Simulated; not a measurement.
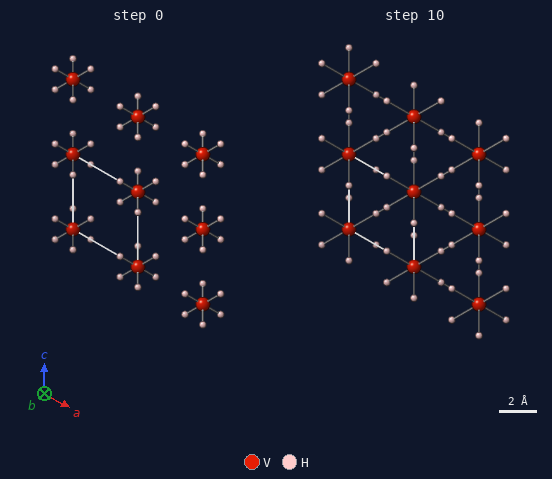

The structure of crystalline VH6 (a generated structure, set up in Im-3m) (coarse preliminary run) before (left) and after (right) a relaxation, at one scale.

The picture is a ball-and-stick view of the cell of the calculation, repeated 2 × 1 × 2 with one cell outlined, seen along the b axis.

All numbers below come from an electronic-structure code, DFT PBE, scalar-relativistic, plane waves, PAW. Settings: plane-wave cutoff 420 eV; k-point mesh 6 × 6 × 6; occupations gaussian; smearing width 0.1 eV; collinear spin; cell and atoms relaxed; force threshold 0.04 eV/Å; at most 70 steps.

Describe what moved and what it gained.

Answer. The energy falls by 1508 meV per atom in 8 accepted moves (10 points after the start). The largest force component goes from 7.4 to 0.019 eV/Å. The pressure goes from 45.27 to 0.01 GPa. The line search rejected the trial step at point 5 of the run, counted from 0. At 1 point the geometry stayed and the basis and grid were re-selected for the new cell (energy shift of less than 0.05 meV per atom at most each time). The largest moves relative to the cell, 0.71 Å, are those of H atoms. V stays in place. Cell: a = b = c 4.308 → 4.313 Å (+0.1 %). Volume +0.3 %. Among the contacts that change: H–H 2.245 → 0.821 Å, H–V 1.365 → 2.080 Å. The space group stays Im-3m (No. 229). The run may lie on a higher electronic state than the lowest, so the end point isn't shown to be the ground-state structure. Cost: 36 s on 1 thread of Intel(R) Xeon(R) Processor @ 2.70GHz, with other jobs on the host, peak memory 0.4 GiB.
